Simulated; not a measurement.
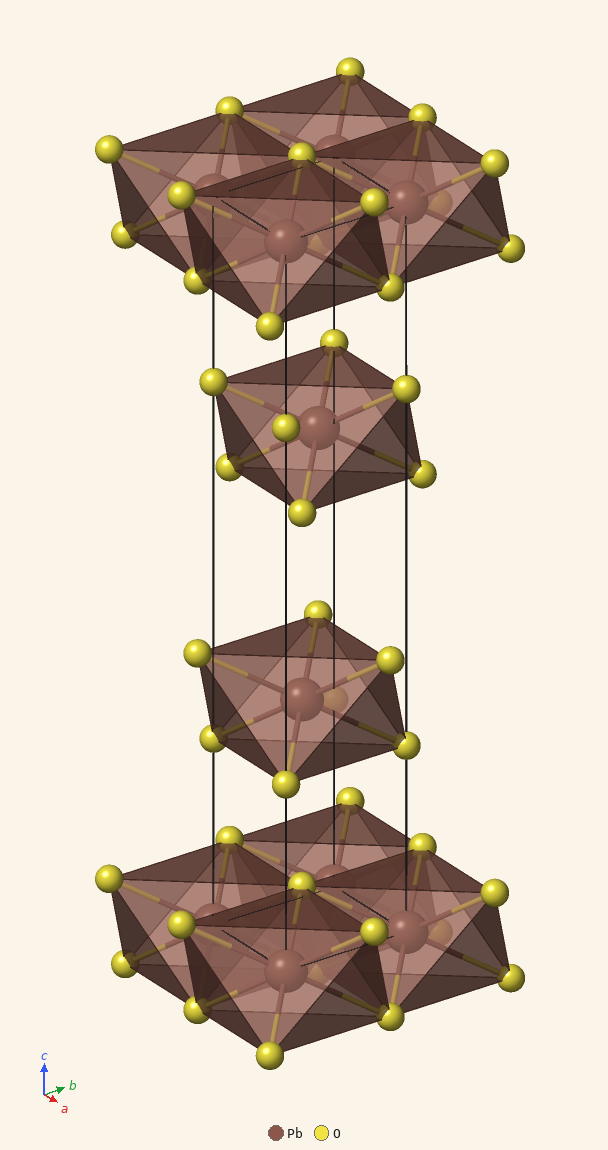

This polyhedral model is shown slightly off an axis. Thin lines show the conventional unit cell, with boundary atoms drawn in all their periodic places. A few atoms beyond the faces are included.

PbO₂, space group R-3m (No. 166), a = 3.446 Å, b = 3.446 Å, c = 13.344 Å, α = 90.00°, β = 90.00°, γ = 120.00°. The cell started as a structure type filled with these elements by a generator (whether the compound takes this form wasn't checked). Earlier steps of the study, as a rule a relaxation of our own, may have changed the cell and positions, so they can lie some per cent off the listed ones. It was run through an electronic-structure code as a DFT input.

This one geometry was computed with an electronic-structure code (DFT, plane waves, PAW) at three levels of theory: r2SCAN, PBE and PBE with spin-orbit coupling.

### Which level gives the highest pressure at this volume, and what does that say about its equilibrium volume?

Highest: PBE (0.0 GPa) and PBE with spin-orbit coupling (-0.3 GPa), which points to the largest equilibrium volume. Lowest, with the smallest volume: r2SCAN (-5.8 GPa). Levels within 0.5 GPa of each other can't be told apart.

### How does the band gap change with the level of theory?

PBE: a gap of 0.13 eV, indirect; PBE with spin-orbit coupling: a gap of 0.16 eV on the k-mesh; r2SCAN: a gap of 0.36 eV on the k-mesh.

### Collect the results in a table.

| level | cutoff (eV) | k-mesh of the run's cell | gap (eV) | pressure (GPa) |
| --- | --- | --- | --- | --- |
| r2SCAN | 500 | 12×12×12 | 0.36 | -5.8 |
| PBE | 420 | 12×12×12 | 0.13 | 0.0 |
| PBE with spin-orbit coupling | 420 | 12×12×12 | 0.16 | -0.3 |

Gaps are taken on the k-mesh, the band path or extra points of each run.

Wall time of the runs with 3 atoms in the input: r2SCAN single point, 12 s; PBE single point, 26 s; PBE single point with spin-orbit coupling, 35 s. They ran on 2 threads of Arm Neoverse V2. Launch command: `dft run input.yaml --threads 2 --pin off --max-ram 2662MiB --backend cpu --events-out ev --progress --plain --runs-dir out`. This isn't a like-for-like benchmark. The hosts were shared with other jobs. The program was a development build.
